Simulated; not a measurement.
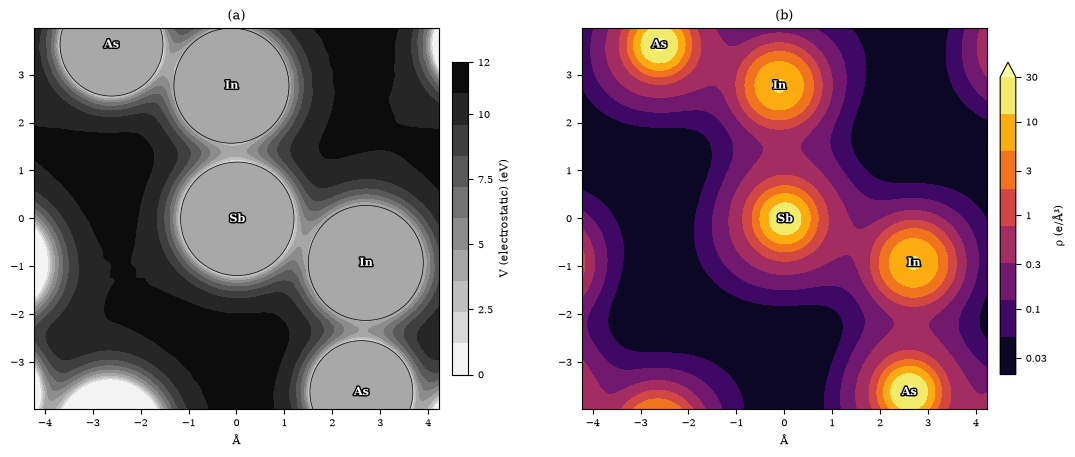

*In₂SbAs. (a) electrostatic potential energy of an electron; (b) valence charge density (pseudo) on the (11̄0) plane of the conventional cell. Grey discs cover the atomic cores in the potential map.*

Space group P1; started from the ordered alloy on zincblende lattice prototype, which need not be the ambient phase; changed on purpose from its base cell (shear xy strain +2.3%).

Computed with DFT, PBE, plane waves, PAW.

Core electrons are frozen (PAW), and the valence fields are smoothed inside the atomic spheres.

```yaml
crystal:
  lattice:
    - [-2.19601, 3.85583, 0.00000]
    - [-4.48247, -0.05222, 0.00000]
    - [-2.22616, 1.26787, 7.31968]
  atoms:
    - { symbol: As, position: [0.00038, 0.99854, 0.99892] }
    - { symbol: Sb, position: [0.49933, 0.49698, 0.50160] }
    - { symbol: In, position: [0.37043, 0.37184, 0.88914] }
    - { symbol: In, position: [0.87986, 0.88263, 0.36034] }
```

What does the map show?

The plane passes through As, Sb and In nuclei.
In–As (2.65 Å): ρ is about 0.4 e/Å³ halfway.
In–Sb (2.78 Å): ρ at the midpoint is about 0.38 e/Å³.
In–As (2.70 Å): ρ is about 0.37 e/Å³ halfway.
In–Sb (2.84 Å): ρ at the midpoint is about 0.35 e/Å³.
Between the atoms the lowest density in this plane is 0.008 e/Å³.
Outside the cores the potential energy rises away from the atoms and is highest about 2.6 Å from the nearest atoms; its zero is arbitrary.

The PBE single point behind this (4 atoms in its input) took 20 s of wall time on 4 threads of Arm Neoverse V1. The command was `dft run input.yaml --threads 4 --pin off --max-ram 3686MiB --backend cpu --events-out ev --progress --plain --runs-dir out`. The host was shared, so the time is rough. The program was a development build.
